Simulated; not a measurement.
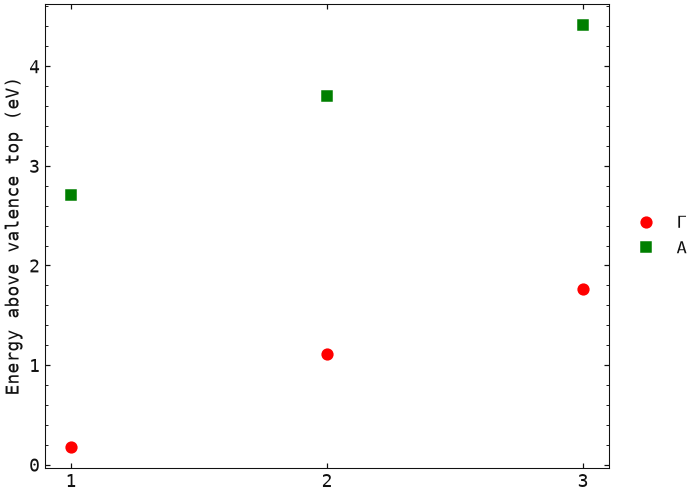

Lowest conduction level at each named k point, counted from the valence-band top at Γ, by several methods on one cell of wurtzite CdO, space group P6_3mc (No. 186), 4 atoms in the cell, relaxed with r2SCAN; a = 3.650 Å, c = 5.635 Å (hexagonal axes). All runs are without spin-orbit coupling and carry no moments.

### Which column is which method? They are HSE06, r2SCAN and PBE0.

1 is r2SCAN; 2 is HSE06; 3 is PBE0.

| method | program | Γ (eV) | A (eV) |
| --- | --- | --- | --- |
| r2SCAN | unnamed code | 0.18 | 2.71 |
| HSE06 | unnamed code | 1.11 | 3.70 |
| PBE0 | unnamed code | 1.76 | 4.41 |

### Does PBE0 shift these levels rigidly from r2SCAN?

The shifts are +1.58 eV at Γ and +1.70 eV at A, and at points that aren't plotted +1.81 eV (M), +1.72 eV (L), +1.93 eV (K) and +1.83 eV (H): over the named points that both runs hold, a spread of 0.35 eV on a mean of 1.76 eV, so one shift describes them only roughly.

Settings. r2SCAN: built-in PAW set, 12×12×4 k mesh, 500 eV cutoff, Fermi-Dirac smearing of 0.02 eV. HSE06: built-in PAW set, 6×6×4 k mesh, 420 eV cutoff, Fermi-Dirac smearing of 0.02 eV. PBE0: built-in PAW set, 6×6×4 k mesh, 420 eV cutoff, fixed occupations.

These are three of the 6 methods that were run on this cell. The PAW data sets were made with another functional. The usual form of CdO is rocksalt. HSE06 and PBE0: the k mesh is thin for exact exchange. LDA, GGA and most meta-GGA functionals understate gaps.

Wall times with 4 atoms in the input: r2SCAN single point, 32 s on 2 threads (processor not recorded); PBE0 single point, 2.9 min on 2 threads of Arm Neoverse N1; HSE06 single point, 6.6 min on 2 threads (processor not recorded). The times give a sense of scale, and aren't a controlled comparison. Some hosts were shared with other jobs. The program was a development build.
